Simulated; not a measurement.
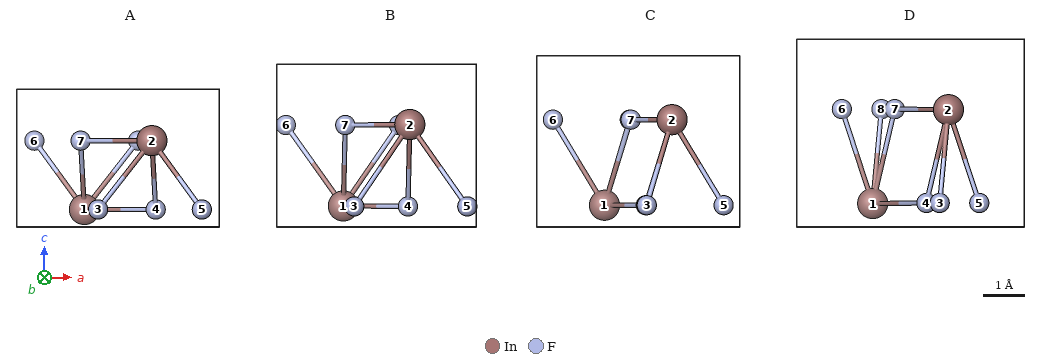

4 geometries from one relaxation of solid InF$_{3}$ (built on the random type) (coarse preliminary run), in shuffled order. The picture is a ball-and-stick view of the cell of the calculation, seen along the b axis.

Case: random cell with space group P6_3 (No. 173).

Computed with DFT PBE, scalar-relativistic, plane waves, PAW. Settings: plane-wave cutoff 420 eV; k-point mesh 3 × 3 × 4; occupations gaussian; smearing width 0.1 eV; no spin polarisation; cell and atoms relaxed; force threshold 0.04 eV/Å; at most 70 steps.

> Order the frames from highest to lowest energy.

D, C, B, A. They are steps 0, 4, 9, 19, at +43.639 eV per cell of the calculation, +3.557 eV per cell of the calculation, +0.621 eV per cell of the calculation relative to the last. The energy falls by 43.639 eV per cell of the calculation in 16 accepted moves (19 points after the start). Largest force component: 35 eV/Å at the start, 0.0019 eV/Å at the end. Pressure: 58.38 GPa at the start and −0.02 GPa at the end. The line search rejected the trial step at point 13 of the run, counted from 0. The SCF was repeated twice at an unchanged geometry on a basis and grid sized afresh for the cell, which shifted the energy by 40.2 meV per cell of the calculation at most. The largest moves relative to the cell, 1.14 Å, are those of F3, F4, F5, F6, F7 and F8. F3 goes along [−2 −1 0]. Largest moves by element: F 1.14 Å, In 0.01 Å. The volume changes by −41.8 %, with a = b 6.524 → 5.810 Å (−10.9 %), c 4.664 → 3.421 Å (−26.7 %). Some distances before and after: F3–F4 1.367 → 2.584 Å, In1–F3 3.006 → 2.268 Å, In1–F6 2.476 → 2.270 Å, In1–F6 (another image) 2.449 → 2.270 Å. Bond angles that change, for instance: In1–F7–In1 142.6° → 97.8°, F6–In1–F6 142.6° → 97.8°, F6–In1–F7 161.5° → 141.6°. The space group (tolerance 0.01 Å) goes from P6_3 (No. 173) to P6_3/m (No. 176). Cost: 2.2 min on 1 thread of Arm Neoverse V1, on a shared host, peak memory 0.38 GiB.
